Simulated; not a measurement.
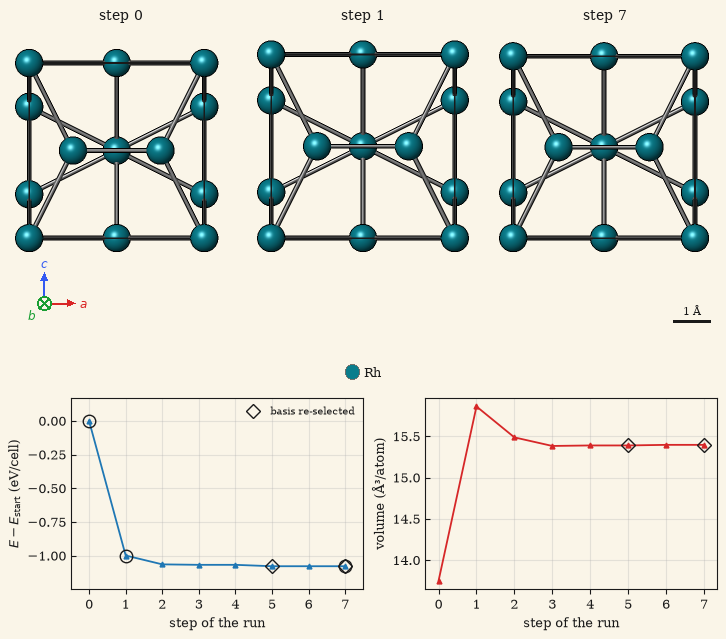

Frames of a relaxation of solid Rh (a generated structure, set up in Pm-3n), marked on the history of the run. A ball-and-stick model of the cell of the calculation, seen along the b axis.

Phase: A15.

Theory: DFT, BLYP, plane waves (420 eV) with PAW, scalar-relativistic. Set-up: plane-wave cutoff 420 eV; k-point mesh 6 × 6 × 6; occupations fermi dirac; smearing width 0.1 eV; no spin polarisation; cell and atoms relaxed; force threshold 0.01 eV/Å; at most 60 steps.

What happens along the run?

Over 5 accepted moves (7 points after the start) the energy falls by 1.077 eV per cell of the calculation. All forces vanish by symmetry, so only the cell relaxes. Pressure: 29.46 GPa at the start and 0.00 GPa at the end. At 2 points the geometry stayed and the basis and grid were re-selected for the new cell (energy shift of 10.4 meV per cell of the calculation at most each time). The atoms keep their places relative to the cell (all moves are under 0.005 Å). The volume changes by +12.0 %, with a = b = c 4.792 → 4.976 Å (+3.8 %). Some distances before and after: Rh–Rh 2.679 → 2.781 Å, Rh–Rh 2.396 → 2.488 Å. The space group stays Pm-3n (No. 223). Cost: 23 s on 4 threads of Arm Neoverse V1, with other jobs on the host, peak memory 0.59 GiB. Energy changes below include the shifts from bases selected anew. From step 0 to 1: volume +15.3 %, energy −0.998 eV per cell of the calculation. From step 1 to 7: volume −2.9 %, energy −79.5 meV per cell of the calculation.

```tsv
step	E − E(0), meV/atom	pressure, GPa	volume, Å³/atom	note
0	0.00	29.46	13.752	
1	-124.73	-5.51	15.862	
2	-132.94	-1.23	15.488	
3	-133.38	0.08	15.384	
4	-133.38	0.00	15.390	
5	-134.68	0.09	15.390	same geometry, new basis
6	-134.67	0.00	15.397	
7	-134.68	0.00	15.397	same geometry, new basis
```
